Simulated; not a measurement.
**Run report: Hf$_{2}$S, geometry relaxation (part 2 of 2)**

The same run, continued: Hf$_{2}$S (P4/mmm, 3 atoms in the cell); DFT PBE, scalar-relativistic, plane waves, PAW, no spin polarisation; cutoff 420 eV, 10×10×14 k-mesh, Gaussian smearing of 0.1 eV. The structure was made by a generator, so it may or may not be a known phase.

Geometry of the input (Å; fractional positions):
```
4.8477  0.0000  0.0000
0.0000  4.8477  0.0000
0.0000  0.0000  3.1522
Hf 0.0000  0.5000  0.0000
Hf 0.5000  0.0000  0.0000
S  0.0000  0.0000  0.0000
```

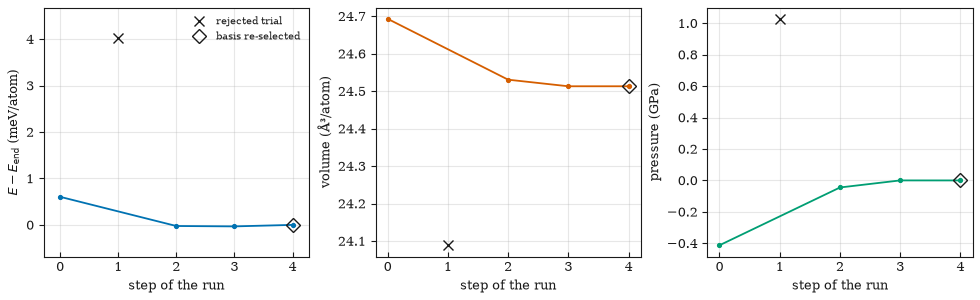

Fig. 1: Progress of the relaxation, step by step (the first geometry is step 0 here and step 1 in the log).

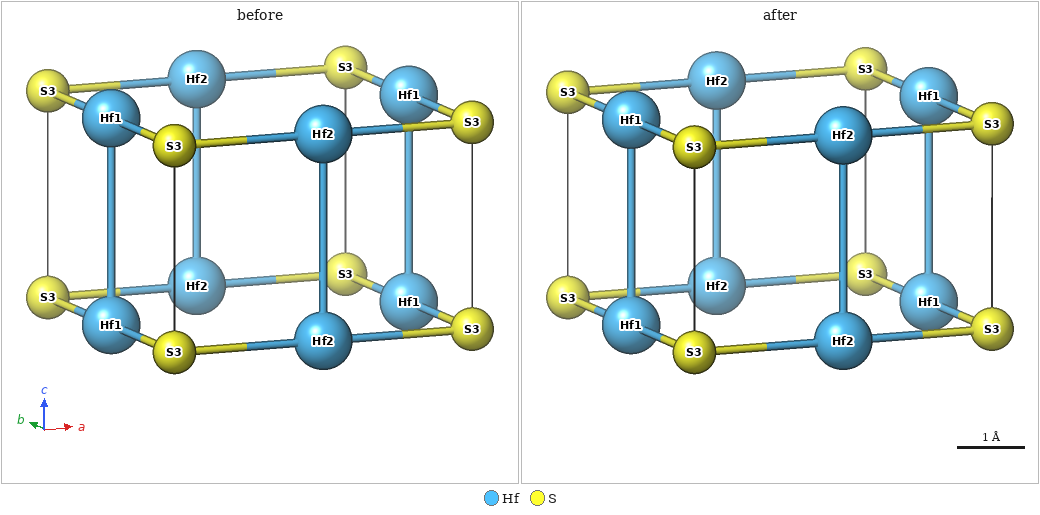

Fig. 2: Before (left) and after (right) the relaxation, at one scale (ball-and-stick view of the cell of the calculation, seen slightly off an axis). After 3 geometry steps the energy has fallen by 0.6 meV per atom. All forces vanish by symmetry, so only the cell relaxes. The pressure goes from −0.41 to 0.00 GPa. The line search rejected the trial step at point 1 (counted from 0) and went back. The atoms keep their places relative to the cell (all moves are under 0.005 Å). The drawn cell changes as follows: a = b 4.848 → 4.847 Å (0.0 %), c 3.152 → 3.131 Å (−0.7 %); the volume changes by −0.7 %. Among the contacts that change: Hf1–Hf1 3.152 → 3.131 Å. The space group stays P4/mmm (No. 123). A last SCF at the same geometry on a re-selected plane-wave basis shifts the energy by +0.0 meV per atom. (Atoms are counted from 1 in the order of the input.)

```
basis re-selected at this cell: Δ(F+E_penalty+E_count) = +9.697e-5 eV, ΔP = -0.000 GPa vs the last step (what re-selecting the basis moved, of the pressure what is left beyond the Pulay correction that the steps carried, after the strain that the cell walked since its last selection, with what the two solves' SCF thresholds leave and, on support functions, any second-order correction that the steps lacked; it is no measure of the basis error at this ecutwfc). This SCF's stress stands 2.96e-3 GPa from its target on what of the cell is left free (relax.cell.stress_tol is 5.00e-2 GPa) and its largest allowed force component is 3.42e-29 eV/Å (relax.f_tol is 1.00e-2 eV/Å): within both
SCF converged after 6 iterations
Free energy (F): -32344.660901 eV
Harris-Foulkes:  -32344.660901 eV  (|F-HF|=7.28e-12)
Internal energy: -32344.644977 eV  (E = F + TS)
E sigma→0 (E₀):  -32344.652939 eV
Entropy (-TS):   -0.015924 eV (-5.308 meV/atom)
Fermi energy:    13.571310 eV
--- Per-component energies (eV) ---
  E_band       = -242.661251
  E_kinetic    = 954.153009
  E_local      = -12625.841187  (includes V_loc(G=0)·N_el)
  E_nonlocal   = -2461.045169
  E_hartree    = 5831.829215
  E_xc         = -695.539420
  E_vxc        = -617.732075  (∫ρ·V_xc dr)
  E_paw        = -14453.976002  (= ΣΔE_a)
  E_vpaw       = 2844.145776  (= ΣTr[D̂ρ^β])
  E_aug_tail   = -0.000001  (compensation charges beyond the density's cutoff)
  E_ewald      = -8894.225421
  E_smearing   = -0.015924  (= −TS)
  E_closure    = 0.000000  (closes the sum)
  Σ components = -32344.660901   (vs F -32344.660901, Δ=0.00e0)
--- Forces (eV/Å), atoms counted from 1 ---
  atom   1  Hf     0.00000000     0.00000000     0.00000000
  atom   2  Hf    -0.00000000     0.00000000     0.00000000
  atom   3  S      0.00000000     0.00000000     0.00000000
  max |Σ_I F_I| component: 3.47e-29 eV/Å
--- Stress (GPa, compression-positive) ---
        0.001101       0.000000       0.000000
        0.000000       0.001101       0.000000
        0.000000       0.000000      -0.002959
  P = ⅓ Tr σ = -0.0003 GPa (-0.003 kbar)
--- Band table (eV; the first three rows and the last of 168) ---
  k-point 0: bands = ["-48.7854", "-48.7707", "-17.6062", "-17.6062", "-17.3993", "-17.3993", "-17.1696", "-17.1390", "-1.3471", "1.1994", "1.1994", "1.2205", "1.2279", "1.2543", "1.2543", "1.2589", "1.2701", "1.2701", "1.2741", "1.2972", "1.2983", "1.2983", "1.3141", "9.4632", "9.4632", "9.4912", "11.8256", "12.1903", "12.4996", "12.6713", "15.0837", "16.1342", "16.1342", "17.8065", "17.8065"]
  k-point 1: bands = ["-48.7843", "-48.7695", "-17.6036", "-17.6036", "-17.3972", "-17.3972", "-17.1931", "-17.1616", "-1.3098", "1.2008", "1.2008", "1.2192", "1.2267", "1.2555", "1.2555", "1.2583", "1.2702", "1.2702", "1.2738", "1.2952", "1.2986", "1.2986", "1.3122", "9.4920", "9.4920", "9.5720", "11.8605", "12.1184", "12.3862", "12.9467", "15.1001", "15.7675", "15.7675", "17.4606", "17.4606"]
  k-point 2: bands = ["-48.7811", "-48.7664", "-17.5964", "-17.5964", "-17.3913", "-17.3913", "-17.2584", "-17.2245", "-1.2027", "1.2045", "1.2045", "1.2155", "1.2232", "1.2567", "1.2586", "1.2586", "1.2706", "1.2706", "1.2729", "1.2898", "1.2997", "1.2997", "1.3072", "9.5775", "9.5775", "9.7565", "11.5282", "11.9605", "12.9648", "13.3719", "15.0043", "15.0043", "15.1465", "16.9081", "16.9081"]
  k-point 167: bands = ["-48.7550", "-48.7550", "-17.6627", "-17.6027", "-17.6027", "-17.5221", "-17.3536", "-17.3229", "0.4803", "1.1971", "1.1971", "1.2218", "1.2310", "1.2561", "1.2561", "1.2659", "1.2785", "1.2796", "1.2796", "1.2890", "1.3076", "1.3175", "1.6679", "7.3233", "7.4148", "7.4148", "11.9849", "14.5616", "14.5616", "15.2551", "15.4042", "15.4042", "15.6375", "16.1337", "16.4179"]
--- Relaxed structure (4 steps of the walk, 3 accepted, 1 SCFs on fresh bases) ---
  F+E_penalty+E_count = -32344.66090086 eV   max|allowed force component| = 3.418e-29 eV/Å   (the final SCF, on the basis selected at the relaxed cell)
  cell:  # Å, volume = 73.5390 Å³
    - [4.846664676495373, 0.0, 0.0]
    - [0.0, 4.846664676495373, 0.0]
    - [0.0, 0.0, 3.130630848119689]
  atoms:
    - { symbol: Hf, position: [8.276740216279835e-37, 0.5, 0.0] }
    - { symbol: Hf, position: [0.5, 8.276740216279835e-37, 0.0] }
    - { symbol: S, position: [8.276740216279835e-37, 8.276740216279835e-37, 0.0] }
```

### Trajectory as extended XYZ (Å, eV, eV/Å), 5 frames, from step=1 to step=5
```
3
Lattice="4.8477 0.0000 0.0000 0.0000 4.8477 0.0000 0.0000 0.0000 3.1522" Properties=species:S:1:pos:R:3:forces:R:3 step=1 energy=-32344.65909 pressure_GPa=-0.41
Hf    0.0000    2.4239    0.0000    0.0000   0.0000   0.0000
Hf    2.4239    0.0000    0.0000    0.0000   0.0000   0.0000
S     0.0000    0.0000    0.0000    0.0000   0.0000   0.0000
3
Lattice="4.8467 0.0000 0.0000 0.0000 4.8467 0.0000 0.0000 0.0000 3.0764" Properties=species:S:1:pos:R:3:forces:R:3 step=2 energy=-32344.64881 pressure_GPa=1.03 accepted=F
Hf    0.0000    2.4233    0.0000    0.0000   0.0000   0.0000
Hf    2.4233    0.0000    0.0000    0.0000   0.0000   0.0000
S     0.0000    0.0000    0.0000    0.0000   0.0000   0.0000
3
Lattice="4.8469 0.0000 0.0000 0.0000 4.8469 0.0000 0.0000 0.0000 3.1325" Properties=species:S:1:pos:R:3:forces:R:3 step=3 energy=-32344.66097 pressure_GPa=-0.05
Hf    0.0000    2.4235    0.0000    0.0000   0.0000   0.0000
Hf    2.4235    0.0000    0.0000    0.0000   0.0000   0.0000
S     0.0000    0.0000    0.0000    0.0000   0.0000   0.0000
3
Lattice="4.8467 0.0000 0.0000 0.0000 4.8467 0.0000 0.0000 0.0000 3.1306" Properties=species:S:1:pos:R:3:forces:R:3 step=4 energy=-32344.66100 pressure_GPa=-0.00
Hf    0.0000    2.4233    0.0000    0.0000   0.0000   0.0000
Hf    2.4233    0.0000    0.0000    0.0000   0.0000   0.0000
S     0.0000    0.0000    0.0000    0.0000   0.0000   0.0000
3
Lattice="4.8467 0.0000 0.0000 0.0000 4.8467 0.0000 0.0000 0.0000 3.1306" Properties=species:S:1:pos:R:3:forces:R:3 step=5 energy=-32344.66090 pressure_GPa=-0.00
Hf    0.0000    2.4233    0.0000    0.0000   0.0000   0.0000
Hf    2.4233    0.0000    0.0000    0.0000   0.0000   0.0000
S     0.0000    0.0000    0.0000    0.0000   0.0000   0.0000
```

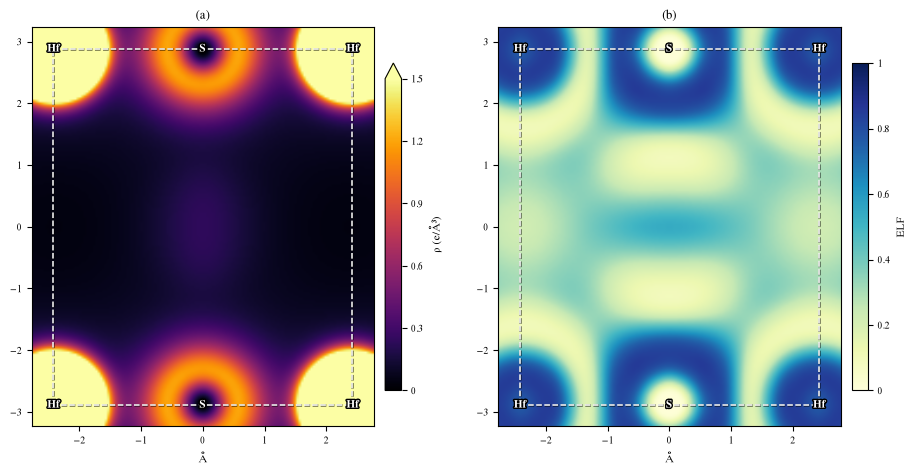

Fig. 3: (a) valence charge density (pseudo); (b) ELF on the (011) plane of the conventional cell. The section cuts through Hf and S sites. Hf–S (2.42 Å): the density is about 0.51 e/Å³ at the midpoint; the ELF is about 0.25 at the midpoint (a polar contact without a shared pair, in a metal). Away from the nuclei the density in this plane falls to 0.04 e/Å³ at its lowest. The strong features right at Hf lie inside the PAW spheres (semicore, d or f shells) and say nothing about bonding. The plotted fields are those of the smooth pseudo-waves, so they aren't physical inside the PAW spheres.

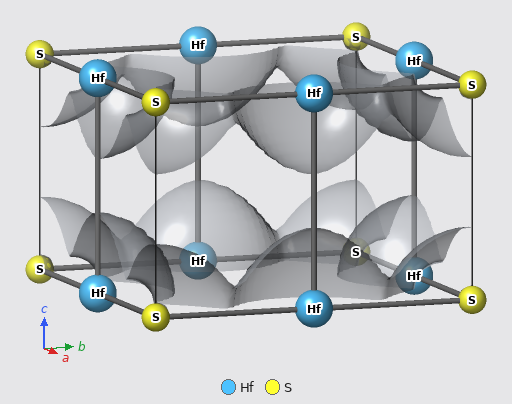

Fig. 4: Isosurface of the valence charge density (pseudo) at 0.4 e/Å³ (grey), seen slightly off an axis. Sticks mark near contacts. The outline is the cell set on symmetry axes. At this value the density is joined into sheets; it holds about 85 % of the electrons treated as valence (semicore included). It is pinched off along the Hf–Hf (3.13 Å) contacts. On the grid the lowest density along these lines, outside the cores, is 0.51 e/Å³ (Hf–S, 2.42 Å) and 0.24 e/Å³ (Hf–Hf, 3.13 Å).

The PBE cell relaxation behind this (3 atoms in its input) took 82 s of wall time on one thread of Intel Xeon Platinum 8488C (Sapphire Rapids), with a peak memory of 0.66 GiB. The command was `dft run input.yaml --threads 1 --pin off --max-ram 2560MiB --backend cpu --events-out ev --progress --plain --runs-dir out`. The host was shared, so the time is rough. The program was a development build.
